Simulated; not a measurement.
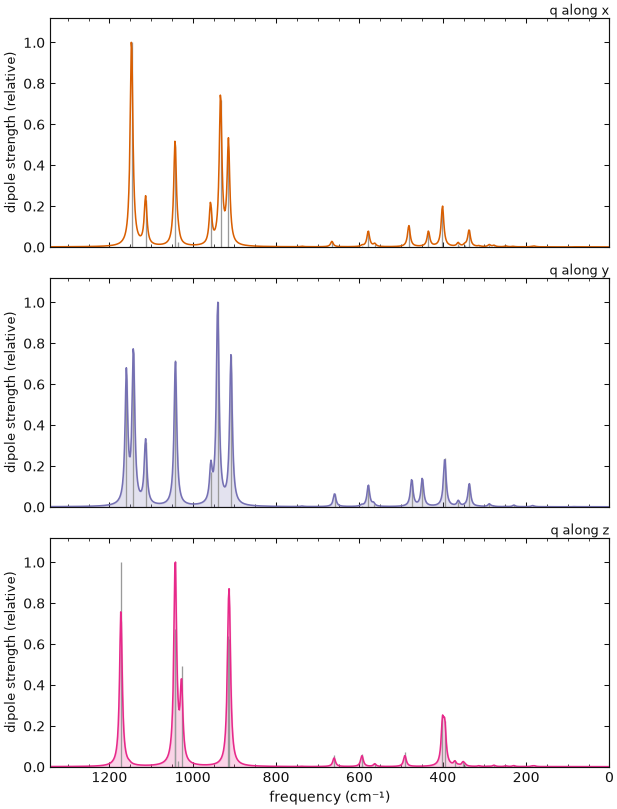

The plot gives the computed polar optical modes, transverse and longitudinal, for each direction of approach to the zone centre. Lines are broadened by Lorentzians of 7.7 cm⁻¹ full width; each panel is scaled to its strongest line.

Computed with an electronic-structure code: optical phonons of an insulator on the approach to the zone centre along x, y and z with the field of polar modes, imaginary frequencies are negative; plane waves with PAW datasets. Level: PBE, no spin polarisation.

For which of these solids was it computed?
A. HfSi₃O₈, C2 (No. 5), 18.3 Å³/atom
B. Mg₂ZnO₃, I4/mmm (No. 139), 9.8 Å³/atom
C. AsO₂, P1 (No. 1), 16.0 Å³/atom

Answer. A, HfSi₃O₈: strongest line at 1146.8, highest clear line at 1172.4 cm⁻¹. The others give: AsO₂, strongest line at 632.8, highest clear line at 889.4 cm⁻¹; Mg₂ZnO₃, strongest line at 306.6, highest clear line at 635.8 cm⁻¹.

Time and hardware: 3 timed runs behind this (PBE phonon) took 14 to 34 min of wall time each, on 1 to 4 threads of AMD EPYC 7R43 (Zen 3) or Intel Xeon 6975P-C (Granite Rapids). The hosts were shared, and the program was a development build.
